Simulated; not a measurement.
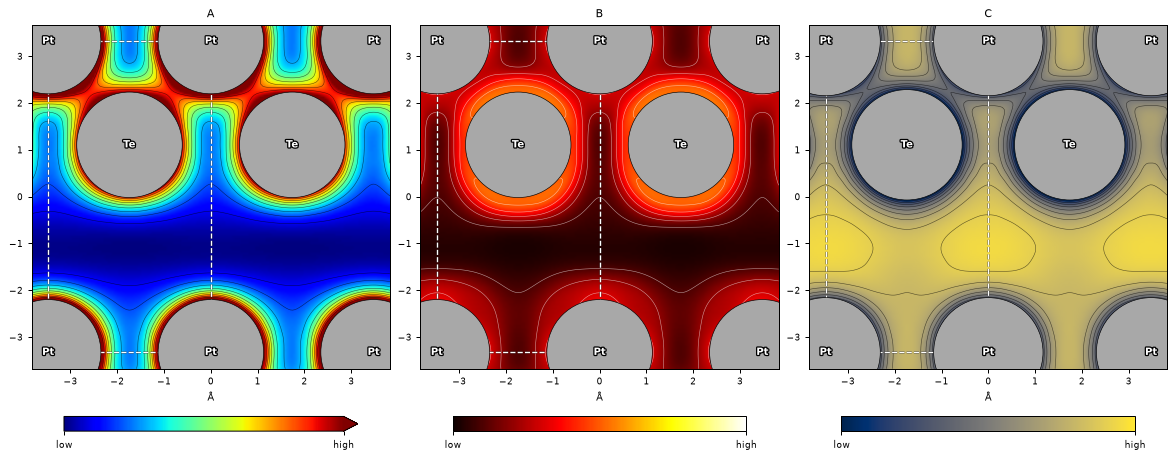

TePt: 3 fields on the (110) plane of the conventional cell, with unlabelled colour scales. Grey discs cover the atomic cores.

Space group P-6m2; a generated structure, not necessarily the stable one; built by placing these elements on a known structure type.

Level of theory: Kohn-Sham DFT of a periodic cell, r2SCAN, built-in PAW.

Match the panels to the quantities (electron localisation function, electrostatic potential energy of an electron and valence pseudo-density).

Panel A: valence pseudo-density. Panel B: electron localisation function. Panel C: electrostatic potential energy of an electron (low next to the atoms, rising into the space between them). From the grid: Te–Pt (2.82 Å): ρ at the midpoint is about 0.38 e/Å³; the ELF is about 0.40 at the midpoint and 0.30 at its lowest between the atoms (no localised pair shows between them).

Timing: the r2SCAN cell relaxation behind this (2 atoms in its input) took 52 s on 2 threads of Arm Neoverse V1, with a peak memory of 0.5 GiB. The host was shared, so the time is rough. The program was a development build.
